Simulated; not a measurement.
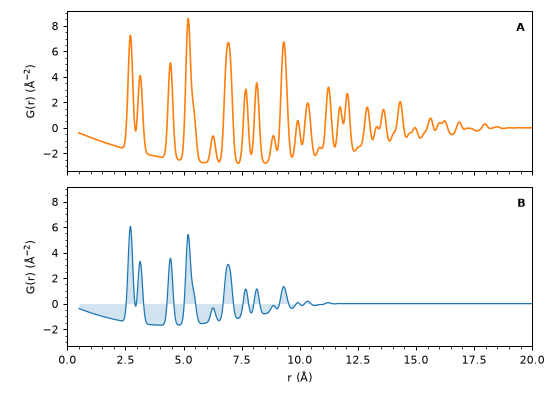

The curve is a calculated X-ray PDF: distances of the static structure, each pair weighted by the product of the atomic numbers (X-ray weights at Q = 0), broadened by Gaussians with σ = 0.10 Å, for spherical particles of VSe with the bulk structure: the bulk G(r) is multiplied by the envelope of a sphere of diameter D, 1 − 3r/2D + r³/2D³, with no surface relaxation. The number density is 0.0648 atoms per Å³. Basis of the simulation: coordinates from a relaxation with DFT PBE, scalar-relativistic, plane waves, PAW; the starting structure was generated, so it need not be a known form of this composition.

Question: The diameters are 12 and 20 Å. Which curve belongs to which?

Answer: curve A: 20 Å; curve B: 12 Å. The smaller the particle, the sooner the oscillations die out.

The PBE cell relaxation behind this (4 atoms in its input) took 4.6 min of wall time on 2 threads (processor not recorded). The program was a development build.
